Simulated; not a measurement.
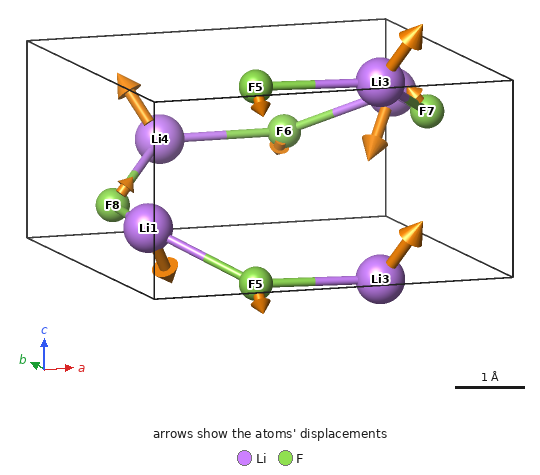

One vibrational mode of solid LiF (a generated structure) at the zone centre. The orange arrows are the displacements of the atoms (eigenvector over the root of the mass), of arbitrary overall length and sign. Style: ball-and-stick. Shown: the cell of the calculation, slightly off an axis.

Level of theory: DFT PBE, scalar-relativistic, plane waves, PAW.

The input:
```yaml
crystal:
  lattice:
    - [5.5851468447, 0.0, 0.0]
    - [0.0, 5.5851468447, 0.0]
    - [0.0, 0.0, 2.9354826516]
  atoms:
    - { symbol: Li, position: [0.1014261123, 0.3339276425, 0.2455751112] }
    - { symbol: Li, position: [0.8985738877, 0.6660723575, 0.7455751112] }
    - { symbol: Li, position: [0.6660723575, 0.1014261123, 0.9955751112] }
    - { symbol: Li, position: [0.3339276425, 0.8985738877, 0.4955751112] }
    - { symbol: F, position: [0.3267551166, 0.1231269431, 0.0044248888] }
    - { symbol: F, position: [0.6732448834, 0.8768730569, 0.5044248888] }
    - { symbol: F, position: [0.8768730569, 0.3267551166, 0.7544248888] }
    - { symbol: F, position: [0.1231269431, 0.6732448834, 0.2544248888] }
basis:
  ecutwfc: 420
kpoints:
  mp_grid: { grid: [4, 4, 8] }
hamiltonian:
  xc: pbe
scf:
  occupations: { method: fixed }
output:
  eigenvalues: true
phonons:
  method: dfpt
  dielectric: true
  rigid_motions: translations
  eigenvectors: true
  qmesh: [1, 1, 4]
  temperatures: { t_max: 1000, t_step: 100 }
  qpath:
    path:
      - [[0.0, 0.0, 0.0], [0.0, 0.5, 0.0], [0.5, 0.5, 0.0], [0.0, 0.0, 0.0], [0.0, 0.0, 0.5], [0.0, 0.5, 0.5], [0.5, 0.5, 0.5], [0.0, 0.0, 0.5]]
      - [[0.0, 0.5, 0.0], [0.0, 0.5, 0.5]]
      - [[0.5, 0.5, 0.0], [0.5, 0.5, 0.5]]
    npoints: 8
```

Run as
```bash
dft run input.yaml --threads 1 --pin off --max-ram 2560MiB --backend cpu --events-out ev --progress --plain --runs-dir out
```

Frequencies are those without the non-analytic (LO–TO) term.

Question: Give the symmetry, activity and frequency of this mode.

Answer: This is the B mode at 8.90 THz, optical level 6 of 16, counted from below, Raman-active by symmetry. Atoms of one kind move against one another, with no net shift of any sublattice; it stretches the F–Li bonds (1.95 Å); the kinetic energy is shared as Li 74 %, F 26 %.

Timing: the PBE phonon run behind this needed 7.7 min (wall time) on one thread of Arm Neoverse V1, with a peak memory of 0.96 GiB. The host was shared with other jobs. The program was a development build.
